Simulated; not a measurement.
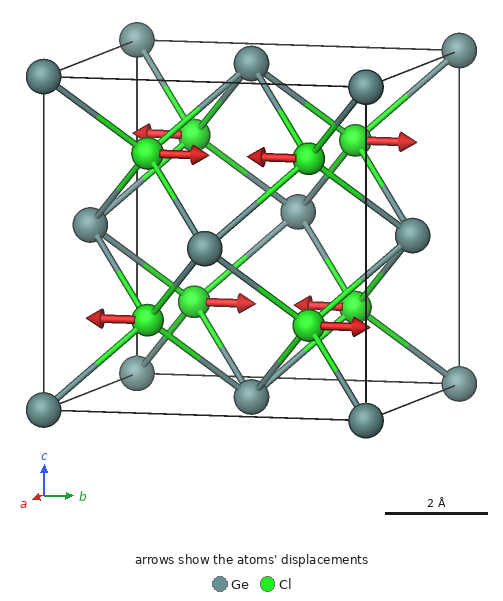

Normal modes of solid GeCl$_{2}$ (a generated structure), space group Fm-3m (No. 225), at the zone centre. The optical levels lie at 80i (×3), 186 (×3) cm⁻¹. One mode is drawn. The red arrows are the displacements of the atoms (eigenvector over the root of the mass), of arbitrary overall length and sign. A ball-and-stick model of the conventional cell (4 times the calculation's cell), seen slightly off an axis. Lengths and directions refer to the drawn axes.

Method: DFT PBE, scalar-relativistic, plane waves, PAW. Set-up: plane-wave cutoff 420 eV; k-point mesh 6 × 6 × 6; occupations fixed; no spin polarisation.

Frequencies are those without the non-analytic (LO–TO) term.

Which of these frequencies is the drawn mode's?

Answer. The level at 186 cm⁻¹. This is the T₂g mode (triply degenerate; one member of the set is drawn), the highest optical level (1 lower level is imaginary, so the structure is unstable), Raman-active by symmetry. The Ge atoms stay at rest; atoms of one kind move against one another, with no net shift of their sublattice.

Time and hardware: the PBE phonon run behind this took 1.8 min of wall time on one thread of Arm Neoverse V1, with a peak memory of 0.58 GiB. The command was `dft run input.yaml --threads 1 --pin off --max-ram 2048MiB --backend cpu --events-out ev --progress --plain --runs-dir out`. The host was shared, so the time is rough. The program was a development build.
